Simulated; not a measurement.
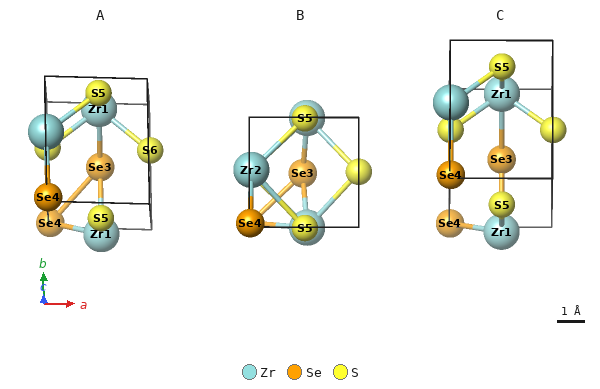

3 geometries from one relaxation of a crystal of ZrSeS (built on the LiBeP-129 type type), in shuffled order. A ball-and-stick model of the cell of the calculation, seen along the c axis.

Case: shaken.

Theory: DFT, PBEsol, plane waves, PAW. (plane-wave cutoff 420 eV; k-point mesh 4 × 4 × 4; occupations fermi dirac; smearing width 0.05 eV; no spin polarisation; cell and atoms relaxed; force threshold 0.01 eV/Å; at most 120 steps)

Put them in the order of the run, from the start to the converged end.

B, A, C. They are steps 0, 6, 21, at +410 meV per atom, +195 meV per atom relative to the last. Zr2 moves most relative to the cell: 0.70 Å along [0 3 1]. By element the largest moves are Zr 0.70 Å, S 0.67 Å, Se 0.49 Å. Cell: a 4.085 → 3.821 Å (−6.5 %), b 4.086 → 5.250 Å (+28.5 %), c 6.969 → 7.100 Å (+1.9 %), α 89.9° → 63.5°, β 90.4° → 90.0°, γ 90.1° → 90.0°. Volume +9.5 %. Some distances before and after: Zr1–S6 2.979 → 4.724 Å, Zr2–S5 3.006 → 4.724 Å, Zr2–S5 (another image) 3.062 → 4.724 Å, Zr1–S6 (another image) 3.149 → 4.724 Å. Bonds break: Zr1–S6 (2.98 → 4.72 Å), Zr1–S6 (3.15 → 4.72 Å), Zr2–S5 (3.01 → 4.72 Å), Zr2–S5 (3.06 → 4.72 Å). Among the angles between lasting bonds that change: Zr2–Se4–Zr2 95.1° → 136.4°, Zr1–Se3–Zr1 107.2° → 136.4°, Zr1–Se3–Zr2 120.6° → 104.0°. The space group (tolerance 0.01 Å) goes from P1 (No. 1) to P2_1/m (No. 11). Over 18 accepted moves (21 points after the start) the energy falls by 410 meV per atom. Largest force component: 3.2 eV/Å at the start, 0.0025 eV/Å at the end. Pressure: 2.69 GPa at the start and 0.01 GPa at the end. The line search rejected the trial step at point 17 of the run, counted from 0. The SCF was repeated twice at an unchanged geometry on a basis and grid sized afresh for the cell, which shifted the energy by 32.4 meV per atom at most. Cost: 3.5 min on 2 threads of Arm Neoverse V2, with other jobs on the host, peak memory 0.47 GiB.
